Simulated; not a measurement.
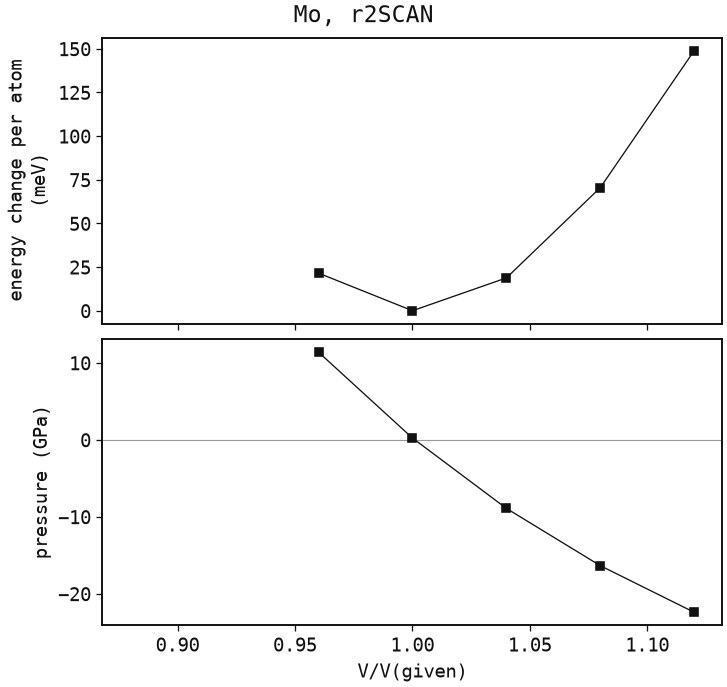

The picture above shows the energy change per atom and pressure against V/V(given) for Mo, space group Fm-3m (No. 225).

Cell as given: a = 2.820 Å, b = 2.820 Å, c = 2.820 Å, α = 60.00°, β = 60.00°, γ = 60.00°; 1 atom.

How it was computed, with an electronic-structure code: plane-wave DFT, scalar-relativistic PAW made under PBE with cores redone for the functional, no dispersion; the given relaxed cell is scaled uniformly, energy at zero smearing counts from the unscaled cell, pressure at the given Fermi-Dirac smearing is positive in compression. Level: r2SCAN, no spin polarisation.

```
       setting     value
   wave cutoff    500 eV
smearing width    0.1 eV
        k mesh  15×15×15
```

V(given) is 15.86 Å³/atom.

The points at V/V(given) 0.88 and 0.92 are left out of the plot. What values does the calculation give there?

| V/V(given) | energy change per atom (meV) | pressure (GPa) |
| --- | --- | --- |
| 0.88 | 222 | 41.33 |
| 0.92 | 92 | 24.94 |

Timing: 7 timed runs behind this (r2SCAN equation of state) took 4.9 to 7.8 s of wall time each (median 6.9 s), on one thread of Intel Xeon Platinum 8259CL (Skylake/Cascade Lake). The hosts were shared, so the times are rough. The program was a development build.
